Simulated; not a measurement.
System: Cd₃HgTe₄.

Input

```
crystal:
  lattice:
    - [4.6873536753, 0.0, 0.0]
    - [0.0, 4.6873536753, 0.0]
    - [0.0, 0.0, 13.2426446599]
  atoms:
    - { symbol: Cd, position: [0.0, 0.0, 0.0] }
    - { symbol: Cd, position: [0.5, 0.5, 0.2495205687] }
    - { symbol: Cd, position: [0.5, 0.5, 0.7504794313] }
    - { symbol: Hg, position: [0.0, 0.0, 0.5] }
    - { symbol: Te, position: [0.5, 0.0, 0.1247225012] }
    - { symbol: Te, position: [0.0, 0.5, 0.3739644968] }
    - { symbol: Te, position: [0.5, 0.0, 0.6260355032] }
    - { symbol: Te, position: [0.0, 0.5, 0.8752774988] }
basis:
  ecutwfc: 420
kpoints:
  mp_grid: { grid: [8, 8, 4] }
  band_path:
    path:
      - [[0.0, 0.0, 0.0], [0.0, 0.5, 0.0], [0.5, 0.5, 0.0], [0.0, 0.0, 0.0], [0.0, 0.0, 0.5], [0.0, 0.5, 0.5], [0.5, 0.5, 0.5], [0.0, 0.0, 0.5]]
      - [[0.0, 0.5, 0.0], [0.0, 0.5, 0.5]]
      - [[0.5, 0.5, 0.0], [0.5, 0.5, 0.5]]
    npoints: 14
hamiltonian:
  xc: pbe
scf:
  occupations: { method: gaussian, width: 0.01 }
  n_extra_bands: 20
output:
  forces: true
  stress: true
  eigenvalues: true
  populations: true
  dos: { projected: true, de: 0.02, nscf_kmesh: { grid: [10, 10, 5] } }
  bader: true
  write_density: true
  write_potential: true
  elf: true
  volumetric_format: npy
```

Launched as:

```sh
dft run input.yaml --threads 1 --pin off --max-ram 2560MiB --backend cpu --events-out ev --progress --plain --runs-dir out
```

Below, planes, directions and counts refer to the conventional cell (a = 4.69 Å, b = 4.69 Å, c = 13.24 Å, α = 90.00°, β = 90.00°, γ = 90.00°).

Space group P-4m2; a structure generated by program, which may or may not match a known phase.

Method: DFT PBE, scalar-relativistic, plane waves, PAW.

> What will maps of the valence pseudo-density and electron localisation function show?

Cd–Te (2.87 Å): ρ at the midpoint is about 0.32 e/Å³; the ELF is about 0.50 at the midpoint and 0.15 at its lowest between the atoms.
Hg–Te (2.88 Å): ρ at the midpoint is about 0.34 e/Å³; the ELF is about 0.40 at the midpoint and 0.25 at its lowest between the atoms.
Bader's partition of the density gives Cd +0.52, Hg +0.15 and Te −0.52 to −0.33 e.

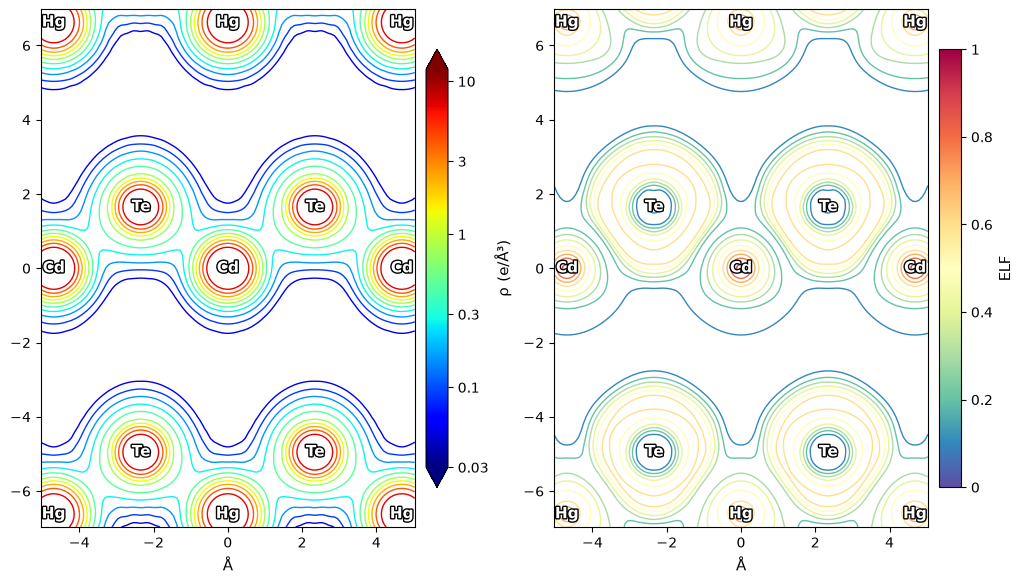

Computed valence pseudo-density and electron localisation function on the (010) plane of the conventional cell, in this order. 

The density is the valence pseudo-density of a PAW calculation; it isn't the true density close to the nuclei.

Run time: the PBE single point behind this (8 atoms in its input) took 13 min on one thread of Intel Xeon at 2.5 GHz (Skylake/Cascade Lake), with a peak memory of 2 GiB. The host was shared, and the program was a development build.
